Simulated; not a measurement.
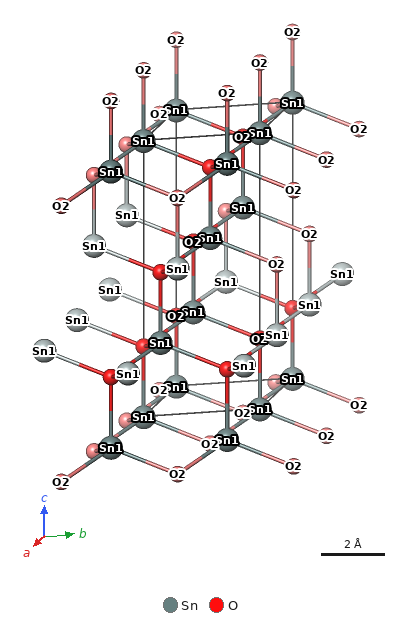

The input geometry of run A (ball-and-stick view of the cell 3 times as large as that of the calculation, set on its symmetry axes, repeated 2 × 1 × 1, seen slightly off an axis; neighbours outside the cell are drawn fainter; atoms are numbered from 1 in the order of the input).

## What a change does: band-structure calculation on SnO

System: SnO (R3m, 2 atoms in the cell).
Method of run A: DFT, r2SCAN, plane waves, PAW, no spin polarisation.

The structure was built on a prototype by a generator. The geometry comes from this level: r2SCAN (a point of a series of strains). Text and figures count atoms from 1; the logs count them from 0 in places.

### Input file, run A
```yaml
crystal:
  lattice:
    - [-0.044595269, 2.6636194486, 2.6636194486]
    - [2.6636194486, -0.044595269, 2.6636194486]
    - [2.6636194486, 2.6636194486, -0.044595269]
  atoms:
    - { symbol: Sn, position: [-0.0030296748, -0.0030296748, -0.0030296748] }
    - { symbol: O, position: [0.2530296748, 0.2530296748, 0.2530296748] }
kpoints:
  mp_grid: { grid: [8, 8, 8] }
  band_path:
    path:
      - [0.0, 0.0, 0.0]
      - [-0.5, -0.5, 0.0]
      - [-0.375, -0.375, 0.25]
      - [-0.375, 0.0, 0.375]
      - [0.0, 0.0, 0.5]
      - [-0.5, -0.25, 0.25]
      - [-0.5, -0.4, 0.1]
      - [0.244792, -0.5, -0.244792]
      - [0.0, 0.5, 0.5]
    npoints: 1
hamiltonian:
  xc: r2scan
scf:
  occupations: { method: fermi_dirac, width: 0.02 }
  n_extra_bands: 4
output:
  forces: true
  stress: true
  eigenvalues: true
```

Command:
```bash
dft run input.yaml --threads 4 --pin off --max-ram 3686MiB --backend cpu --events-out ev --progress --plain --runs-dir out
```

Hardware: 4 threads of an Arm (aarch64) CPU, shared host.

### Output, shortened to warnings, some set-up lines, iterations and results (run A)
```
Basis set: ecut = 500 eV, 959 PW (Γ), exchange–correlation on 120×120×120 points (64 copies of the dense FFT grid, shifted against one another)
Symmetry: 6 space group operations
k-points: 65 of 512 (time reversal used)
Initial density: superposition of atomic densities (neutral atoms: chi_scale 0, normalization atom), corrected by the library's trained network
[...]
SCF iter   1: F=—  HF=-6606.042865 eV  |F-HF|=—  |Δ(HF+E_count)|=         —  Δρ=6.25e-3  dr2=7.73e-3  dr2_τ=2.89e-2  ethr=1.77e-3  ⟨swp⟩=6.0  Hψ=5176  notcnv=0
SCF iter   2: F=—  HF=-6606.070761 eV  |F-HF|=—  |Δ(HF+E_count)|=   2.79e-2  Δρ=2.90e-3  dr2=2.16e-3  dr2_τ=7.80e-5  ethr=3.87e-5  ⟨swp⟩=3.0  Hψ=2562  notcnv=0
SCF iter   3: F=—  HF=-6606.072120 eV  |F-HF|=—  |Δ(HF+E_count)|=   1.36e-3  Δρ=3.90e-3  dr2=5.86e-3  dr2_τ=5.04e-4  ethr=1.08e-5  ⟨swp⟩=3.0  Hψ=1810  notcnv=0  recentre
SCF iter   4: F=—  HF=-6606.070912 eV  |F-HF|=—  |Δ(HF+E_count)|=   1.21e-3  Δρ=3.60e-4  dr2=2.75e-5  dr2_τ=7.32e-6  ethr=1.08e-5  ⟨swp⟩=2.0  Hψ=1486  notcnv=0
SCF iter   5: F=—  HF=-6606.070935 eV  |F-HF|=—  |Δ(HF+E_count)|=   2.34e-5  Δρ=9.50e-5  dr2=4.69e-6  dr2_τ=2.27e-7  ethr=1.38e-7  ⟨swp⟩=2.6  Hψ=1411  notcnv=0
SCF iter   6: F=—  HF=-6606.070936 eV  |F-HF|=—  |Δ(HF+E_count)|=   6.37e-7  Δρ=5.73e-5  dr2=1.17e-6  dr2_τ=9.40e-8  ethr=2.34e-8  ⟨swp⟩=2.2  Hψ=1212  notcnv=0
SCF iter   7: F=—  HF=-6606.070936 eV  |F-HF|=—  |Δ(HF+E_count)|=   5.67e-8  Δρ=2.44e-5  dr2=2.28e-7  dr2_τ=7.10e-9  ethr=5.85e-9  ⟨swp⟩=1.2  Hψ=981  notcnv=0
SCF iter   8: F=-6606.070936 eV  HF=-6606.070936 eV  |F-HF|=8.49e-10  |Δ(HF+E_count)|=   2.25e-8  Δρ=2.11e-6  dr2=1.57e-9  dr2_τ=6.74e-11  ethr=5.00e-10  ⟨swp⟩=4.8  Hψ=2927  …
SCF 1 converged in 8 iterations: F = -6606.070936 eV  dr2 = 1.57e-9
NSCF: frozen V_eff on 9 k-points
SCF converged after 8 iterations
Free energy (F): -6606.070936 eV
Harris-Foulkes:  -6606.070936 eV  (|F-HF|=8.49e-10)
Internal energy: -6606.070598 eV  (E = F + TS)
E sigma→0 (E₀):  -6606.070767 eV
Entropy (-TS):   -0.000338 eV (-0.169 meV/atom)
Fermi energy:    9.005947 eV
--- Per-component energies (eV) ---
  E_band       = -126.469122
  E_kinetic    = 360.371378
  E_local      = -1312.392208  (includes V_loc(G=0)·N_el)
  E_nonlocal   = 14.154405
  E_hartree    = 701.635431
  E_xc         = -448.674069
  E_vxc        = -210.743323  (∫ρ·V_xc dr)
  E_paw        = -4315.283455  (= ΣΔE_a)
  E_vpaw       = -394.670165  (= ΣTr[D̂ρ^β])
  E_aug_tail   = 0.000973  (compensation charges beyond the density's cutoff)
  E_vtau       = 13.539523  (kinetic-family band-sum trace: ∫τ·v_τ [+ j·A + Jᵃ·Aᵃ] dr)
  E_ewald      = -1606.586432
  E_core_change = 0.703379  (= ΣΔE_core)
  E_smearing   = -0.000338  (= −TS)
  E_closure    = -0.000000  (closes the sum)
  Σ components = -6606.070936   (vs F -6606.070936, Δ=0.00e0)
--- Forces (eV/Å), atoms counted from 1 ---
  atom   1  Sn    -0.00264835    -0.00264835    -0.00264835
  atom   2  O      0.00266848     0.00266848     0.00266848
  max |Σ_I F_I| component: 2.01e-5 eV/Å
--- Stress (GPa, compression-positive) ---
        1.335941      -1.172009      -1.172009
       -1.172009       1.335941      -1.172009
       -1.172009      -1.172009       1.335941
  P = ⅓ Tr σ = 1.3359 GPa (13.359 kbar)
```

The input of run B differs as follows (lines with − go, lines with + come):
```diff
-  xc: r2scan
+  xc: pbe
```

Predict how the results change.

The total energies belong to different methods, so their difference says nothing on which is more stable or more accurate. The pressure goes from 1.34 to 3.80 GPa. The functional changes from r2SCAN to PBE. The SCF takes 7 iterations against 8. The default cutoff goes from 500 to 420 eV with the change. The plane waves at Γ go from 959 to 737.

### Output, shortened to warnings, some set-up lines, iterations and results (run B)
```
Basis set: ecut = 420 eV, 737 PW (Γ), exchange–correlation on 54×54×54 points (8 copies of the dense FFT grid, shifted against one another)
Symmetry: 6 space group operations
k-points: 65 of 512 (time reversal used)
Initial density: superposition of atomic densities (neutral atoms: chi_scale 0, normalization atom), corrected by the library's trained network
[...]
SCF iter   1: F=—  HF=-6590.766396 eV  |F-HF|=—  |Δ(HF+E_count)|=         —  Δρ=7.98e-3  dr2=2.85e-2  ethr=1.77e-3  ⟨swp⟩=5.9  Hψ=5020  notcnv=0
SCF iter   2: F=—  HF=-6590.770167 eV  |F-HF|=—  |Δ(HF+E_count)|=   3.77e-3  Δρ=1.18e-2  dr2=5.11e-2  ethr=1.43e-4  ⟨swp⟩=2.3  Hψ=2041  notcnv=0
SCF iter   3: F=—  HF=-6590.760546 eV  |F-HF|=—  |Δ(HF+E_count)|=   9.62e-3  Δρ=1.11e-3  dr2=3.92e-4  ethr=1.43e-4  ⟨swp⟩=2.0  Hψ=1379  notcnv=0
SCF iter   4: F=—  HF=-6590.760710 eV  |F-HF|=—  |Δ(HF+E_count)|=   1.64e-4  Δρ=2.62e-4  dr2=2.44e-5  ethr=1.96e-6  ⟨swp⟩=2.2  Hψ=1527  notcnv=0
SCF iter   5: F=—  HF=-6590.760713 eV  |F-HF|=—  |Δ(HF+E_count)|=   3.34e-6  Δρ=5.96e-5  dr2=9.36e-7  ethr=1.22e-7  ⟨swp⟩=2.2  Hψ=1470  notcnv=0
SCF iter   6: F=—  HF=-6590.760714 eV  |F-HF|=—  |Δ(HF+E_count)|=   1.01e-6  Δρ=2.08e-5  dr2=1.63e-7  ethr=5.00e-10  ⟨swp⟩=7.1  Hψ=4644  notcnv=0
SCF iter   7: F=-6590.760714 eV  HF=-6590.760714 eV  |F-HF|=8.37e-10  |Δ(HF+E_count)|=   5.30e-8  Δρ=3.77e-6  dr2=5.50e-9  ethr=5.00e-10  ⟨swp⟩=5.9  Hψ=3927  notcnv=0
SCF 1 converged in 7 iterations: F = -6590.760714 eV  dr2 = 5.50e-9
NSCF: frozen V_eff on 9 k-points
SCF converged after 7 iterations
Free energy (F): -6590.760714 eV
Harris-Foulkes:  -6590.760714 eV  (|F-HF|=8.37e-10)
Internal energy: -6590.760306 eV  (E = F + TS)
E sigma→0 (E₀):  -6590.760510 eV
Entropy (-TS):   -0.000408 eV (-0.204 meV/atom)
Fermi energy:    9.043887 eV
--- Per-component energies (eV) ---
  E_band       = -112.771319
  E_kinetic    = 359.739987
  E_local      = -1311.095773  (includes V_loc(G=0)·N_el)
  E_nonlocal   = 15.300633
  E_hartree    = 699.880337
  E_xc         = -456.938323
  E_vxc        = -190.554384  (∫ρ·V_xc dr)
  E_paw        = -4291.063051  (= ΣΔE_a)
  E_vpaw       = -385.922074  (= ΣTr[D̂ρ^β])
  E_aug_tail   = 0.002315  (compensation charges beyond the density's cutoff)
  E_ewald      = -1606.586432
  E_smearing   = -0.000408  (= −TS)
  E_closure    = -0.000000  (closes the sum)
  Σ components = -6590.760714   (vs F -6590.760714, Δ=0.00e0)
--- Forces (eV/Å), atoms counted from 1 ---
  atom   1  Sn    -0.00576074    -0.00576074    -0.00576074
  atom   2  O      0.00579217     0.00579217     0.00579217
  max |Σ_I F_I| component: 3.14e-5 eV/Å
--- Stress (GPa, compression-positive) ---
        3.800727      -1.003688      -1.003688
       -1.003688       3.800727      -1.003688
       -1.003688      -1.003688       3.800727
  P = ⅓ Tr σ = 3.8007 GPa (38.007 kbar)
```

### The two runs side by side

| quantity | run A | run B |
| --- | --- | --- |
| outcome | converged | converged |
| free energy per atom (eV) | −3303.0355 | −3295.3804 |
| gap on the mesh (eV) | 0.00 | 0.00 |
| pressure (GPa) | 1.34 | 3.80 |
| largest force (eV/Å) | 0.005 | 0.010 |
| SCF iterations | 8 | 7 |
| irreducible k-points | 65 | 65 |
| plane waves at Γ | 959 | 737 |
| wall time (shared host) | 10 s | 5.3 s |
